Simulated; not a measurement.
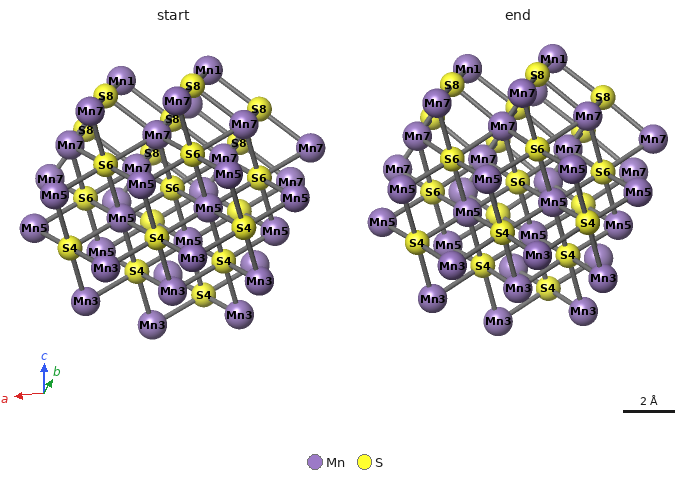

The structure of a crystal of MnS (a generated structure, set up in P6_3/mmc) before (left) and after (right) a relaxation, at one scale.

A ball-and-stick model of the atoms within 5.8 Å of the atom that moves most (axes of the cell of the calculation), seen from a free direction.

Case: stacking ABAC.

All numbers below come from DFT PBE, scalar-relativistic, plane waves, PAW. Settings: plane-wave cutoff 420 eV; k-point mesh 12 × 12 × 3; occupations gaussian; smearing width 0.1 eV; collinear spin; cell and atoms relaxed; force threshold 0.01 eV/Å; at most 45 steps.

### Summarise the run.

The largest moves relative to the cell, 0.059 Å, are those of S2, S4, S6 and S8. S6 goes along −c. Mn stays in place. The drawn cell changes as follows: a = b 3.604 → 3.534 Å (−1.9 %), c 11.767 → 12.297 Å (+4.5 %); the volume changes by +0.5 %. Among the contacts that change: Mn3–S4 2.548 → 2.591 Å, Mn1–S8 2.548 → 2.520 Å. Among the angles between lasting bonds that change: S6–Mn7–S8 70.5° → 76.1°, Mn7–S8–Mn7 90.0° → 86.0°, S6–Mn7–S6 90.0° → 86.0°. The space group stays P6_3/mmc (No. 194). Over 3 accepted moves (4 points after the start) the energy falls by 26.8 meV per atom. The largest force component goes from 0.75 to 0.00096 eV/Å. The pressure goes from 0.80 to 0.00 GPa. At 1 point the geometry stayed and the basis and grid were re-selected for the new cell (energy shift of less than 0.05 meV per atom at most each time). The run may lie on a higher electronic state than the lowest, so the end point isn't shown to be the ground-state structure. Cost: 81 s on 2 threads of Intel(R) Xeon(R) 6975P-C (Granite Rapids) (shared host), peak memory 0.88 GiB.
